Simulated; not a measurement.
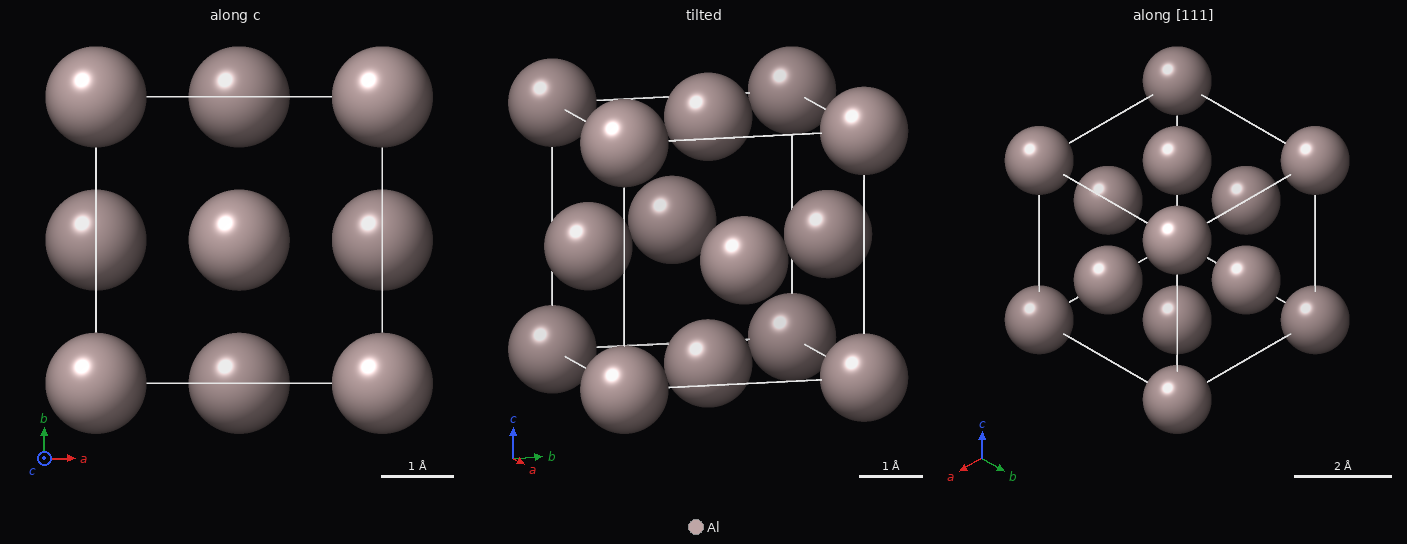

The image is a spheres-only drawing of a crystal, viewed along the c axis, slightly off an axis and along [111]. Atoms at the boundary of the conventional unit cell (the box) are drawn once for each face, edge or corner they touch.

Question: Give the number of atoms in the outlined cell.

Answer: 4 (aluminium), counting shared atoms by their share.

Question: Which Bravais lattice does it have?

Answer: Face-centred cubic.

Question: State the space group and its number.

Answer: Fm-3m (No. 225), with Al on 4a.

Question: Which known structure type is this?

Answer: Face-centred cubic (Cu type).

Provenance: the standard structure of this element. The cell was then set to another volume. It went into a calculation with the program.

The PBEsol single point behind this took 0.34 s of wall time on 4 threads (processor not recorded). The program was a development build.
